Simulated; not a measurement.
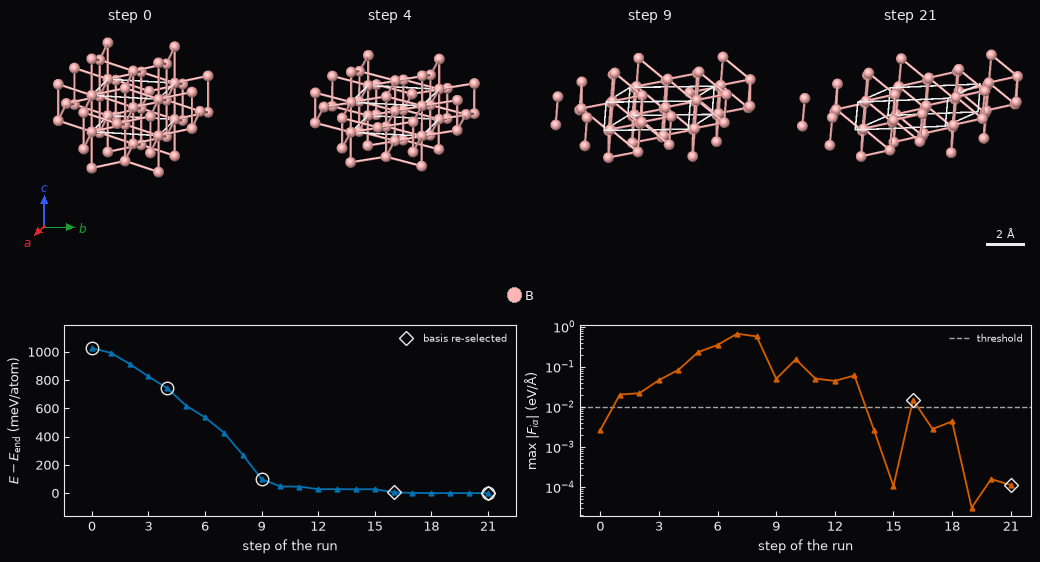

Frames of a relaxation of crystalline B (a generated structure, set up in I4_1/amd), marked on the history of the run. Style: ball-and-stick. Shown: the conventional cell (2 times the calculation's cell), slightly off an axis. Lengths and directions refer to the drawn axes.

Phase: beta-Sn type.

Method: DFT, r2SCAN, plane waves (500 eV) with PAW, scalar-relativistic.

Input file:
```yaml
crystal:
  lattice:
    - [-1.8471104345, 1.8471104345, 1.0085222972]
    - [1.8471104345, -1.8471104345, 1.0085222972]
    - [1.8471104345, 1.8471104345, -1.0085222972]
  atoms:
    - { symbol: B, position: [0.0, 0.0, 0.0] }
    - { symbol: B, position: [0.75, 0.25, 0.5] }
hamiltonian:
  xc: r2scan
  pseudopotentials:
    kind: paw
    paw:
      B: "pseudopotentials/B.paw"
basis:
  ecutwfc: 500
  fft_grid_basis: typed
kpoints:
  mp_grid: { grid: [17, 17, 12], shift: [0, 0, 0] }
magnetization:
  spin_polarized: false
scf:
  occupations: { method: fermi_dirac, width: 0.1 }
relax:
  max_steps: 60
  f_tol: 0.01
  cell: {}
```

Command:
```bash
dft run input.yaml --threads 1 --pin off --max-ram 3584MiB --backend cpu --events-out ev --progress --plain --runs-dir out
```

What happens along the run?

After 19 accepted moves (21 points after the start) the energy has fallen by 1026 meV per atom. The largest force component goes from 0.0027 to 0.00011 eV/Å. The pressure goes from −4.03 to 0.01 GPa. The SCF was repeated twice at an unchanged geometry on a basis and grid sized afresh for the cell, which shifted the energy by 21.1 meV per atom at most. The largest moves relative to the cell, 0.53 Å, are those of B1 and B2. B1 goes along [−1 1 0]. The drawn cell changes as follows: a = b 3.694 → 4.879 Å (+32.1 %), c 2.017 → 1.617 Å (−19.8 %), α 90.0° → 80.5°, β 90.0° → 80.5°, γ 90.0° → 104.7°; the volume changes by +30.1 %. Some distances before and after: B1–B2 1.915 → 3.326 Å, B1–B2 (another image) 2.388 → 1.858 Å, B1–B1 2.017 → 1.617 Å, B1–B2 (another image) 1.915 → 1.858 Å. Bond angles that change, for instance: B2–B1–B2 94.0° → 124.7°, B1–B1–B2 105.3° → 115.8°, B1–B1–B2 74.7° → 64.2°. The space group (tolerance 0.01 Å) goes from I4_1/amd (No. 141) to Cmcm (No. 63). Cost: 6.3 min on 1 thread of Intel(R) Xeon(R) Platinum 8259CL CPU @ 2.50GHz (Skylake/Cascade Lake), on a shared host, peak memory 0.75 GiB. Energy changes below include the shifts from bases selected anew. From step 0 to 4: volume −6.4 %, energy −284 meV per atom. From step 4 to 9: B atoms move most (0.41 Å), volume +30.6 %, energy −643 meV per atom. From step 9 to 21: B atoms move most (0.06 Å), volume +6.4 %, energy −99.3 meV per atom.

| step | E − E(0), meV/atom | largest force component, eV/Å | pressure, GPa | volume, Å³/atom | note |
| --- | --- | --- | --- | --- | --- |
| 0 | 0.00 | 0.0027 | -4.03 | 6.882 |  |
| 1 | -32.64 | 0.0204 | -3.65 | 6.799 |  |
| 2 | -110.95 | 0.0221 | -0.95 | 6.636 |  |
| 3 | -200.09 | 0.0467 | 4.09 | 6.490 |  |
| 4 | -284.00 | 0.0843 | 9.76 | 6.442 |  |
| 5 | -407.36 | 0.2321 | 18.49 | 6.672 |  |
| 6 | -489.62 | 0.3516 | 10.28 | 7.238 |  |
| 7 | -597.19 | 0.6697 | 1.79 | 7.794 |  |
| 8 | -754.42 | 0.5730 | 2.46 | 8.092 |  |
| 9 | -926.79 | 0.0503 | -7.73 | 8.416 |  |
| 10 | -978.53 | 0.1540 | 3.28 | 8.092 |  |
| 11 | -979.78 | 0.0510 | 0.18 | 8.055 |  |
| 12 | -998.14 | 0.0446 | 0.77 | 8.332 |  |
| 13 | -998.24 | 0.0610 | 0.14 | 8.404 |  |
| 14 | -998.52 | 0.0027 | 0.05 | 8.400 |  |
| 15 | -998.52 | 0.0001 | -0.01 | 8.405 |  |
| 16 | -1019.62 | 0.0150 | 1.77 | 8.405 | same geometry, new basis |
| 17 | -1024.91 | 0.0028 | 0.58 | 8.723 |  |
| 18 | -1025.86 | 0.0044 | 0.19 | 8.884 |  |
| 19 | -1025.94 | 0.0000 | 0.03 | 8.941 |  |
| 20 | -1025.94 | 0.0002 | 0.00 | 8.956 |  |
| 21 | -1026.05 | 0.0001 | 0.01 | 8.956 | same geometry, new basis |
